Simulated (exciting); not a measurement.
**NbW: 6 runs along one coordinate**

System: NbW (P-6m2, 2 atoms in the cell).
Method: Kohn-Sham DFT of a periodic cell, PBEsol, all-electron LAPW+lo, shipped species files, no spin polarisation (exciting sodium).

The 6 runs differ only in the geometry, by an even scaling of the cell at fixed fractional positions. The structure was made by swapping elements on the sites of another compound; it need not be a known phase.

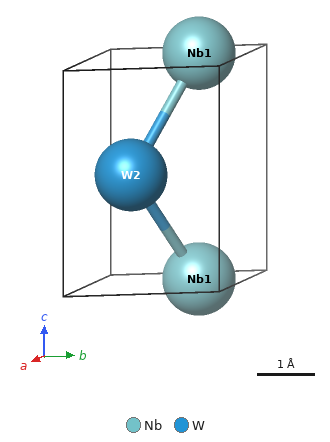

Figure 1. The structure of run 4 (ball-and-stick view of the cell of the calculation, seen slightly off an axis; atoms are numbered from 1 in the order of the input).

### Input of run 4
```
<input>
  <title>NbW</title>
  <structure speciespath="./" tshift="false">
    <crystal scale="1">
      <basevect>5.327512495841 0.000000000000 0.000000000000</basevect>
      <basevect>-2.663756238472 4.613761149755 0.000000000000</basevect>
      <basevect>0.000000000000 0.000000000000 7.596183388247</basevect>
    </crystal>
    <species speciesfile="Nb.xml" rmt="2.3">
      <atom coord="0.333333330000 0.666666670000 0.000000000000"/>
    </species>
    <species speciesfile="W.xml" rmt="2.3">
      <atom coord="0.666666670000 0.333333330000 0.500000000000"/>
    </species>
  </structure>
  <groundstate do="fromscratch" ngridk="11 11 7" rgkmax="9" gmaxvr="14" lmaxapw="10" lmaxmat="10" lmaxvr="8" xctype="GGA_PBE_SOL" stype="Fermi Dirac" swidth="0.00183747" nempty="18" ValenceRelativity="iora*" epsengy="1e-05" epspot="1e-05" maxscl="60" outputlevel="normal"/>
</input>
```

Command:
```bash
OMP_NUM_THREADS=1 exciting_smp
```

Run 3 has the same physical settings and fractional positions; its lattice vectors (Å) are:
```
   2.800650    0.000000    0.000000
  -1.400325    2.425434    0.000000
   0.000000    0.000000    3.993281
```

### Results, with one run withheld

```tsv
run	volume per atom (Å³)	free energy per atom, from the lowest run given (meV)
1	13.020	612.06
2	13.292	456.47
3	13.563	?
4	13.834	197.58
5	14.105	91.75
6	14.377	0.00
```

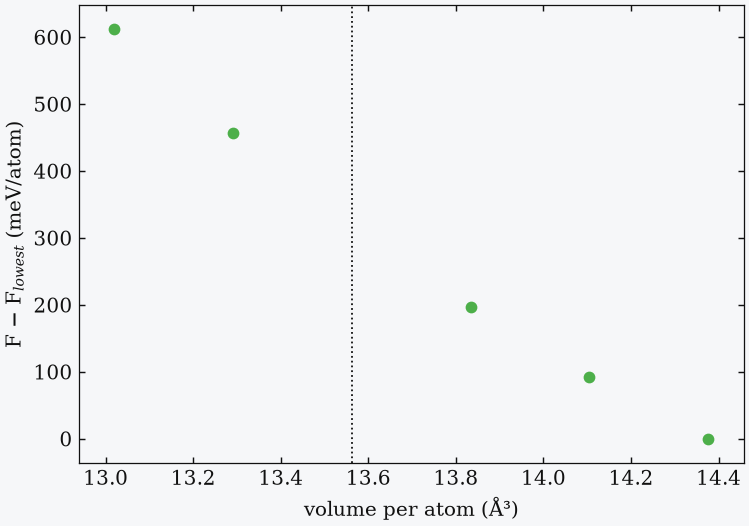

Figure 2. Free energy per atom of the runs given; the dotted line marks run 3.

What should run 3 give?

A cubic polynomial in V^(−2/3) (the Birch–Murnaghan form), fitted to the 5 runs given, misses them by at most 0.02 meV per atom. With x = V^(−2/3) − 0.17457 Å⁻², it reads F = 251 + 52393 x + 1.1191e+06 x² − 5.5745e+06 x³ (meV per atom). At run 3 it gives 318.85 meV per atom, and the run itself gives 318.77. The fit has no minimum inside this range.

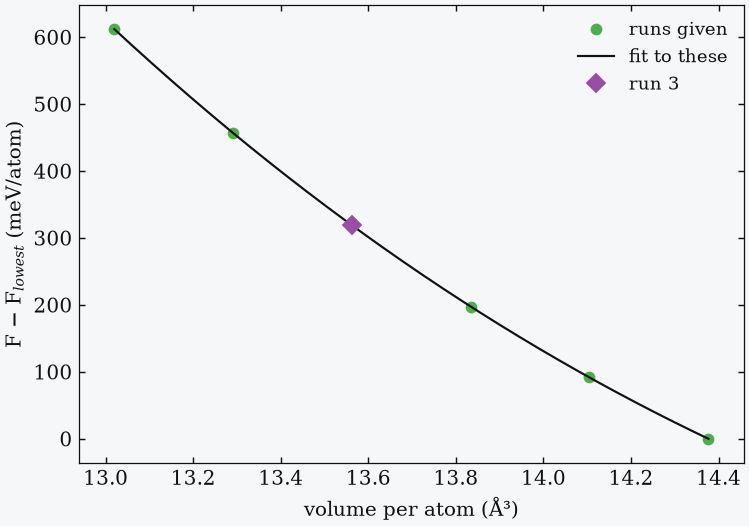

Figure 3. The fit and the withheld run.

### Some lines of the output (run 3)
```
[...]
 Total energy                               :    -19979.69720833
 Fermi energy                               :         0.64751799
 DOS at Fermi energy (states/Ha/cell)       :        39.35676366
 Absolute change in total energy   (target) :  0.277233E-03  ( 0.100000E-04)
 Total energy                               :    -19979.69721811
 Fermi energy                               :         0.64751797
 DOS at Fermi energy (states/Ha/cell)       :        39.35674595
 Absolute change in total energy   (target) :  0.978568E-05  ( 0.100000E-04)
 Total energy                               :    -19979.69721709
 Fermi energy                               :         0.64751798
 DOS at Fermi energy (states/Ha/cell)       :        39.35674119
 Absolute change in total energy   (target) :  0.102516E-05  ( 0.100000E-04)
 Total energy                               :    -19979.69721863
 DOS at Fermi energy (states/Ha/cell)       :        39.35674366
```

Notes: Spin–orbit coupling is left out, which matters for W.

Wall times with 2 atoms in the input: PBEsol single point, 2.1 min; PBEsol equation of state (5 runs), 2.1 to 2.4 min each. They ran on one thread of Arm Neoverse V1. The times give a sense of scale, and aren't a controlled comparison. The hosts were shared, so the times are rough.
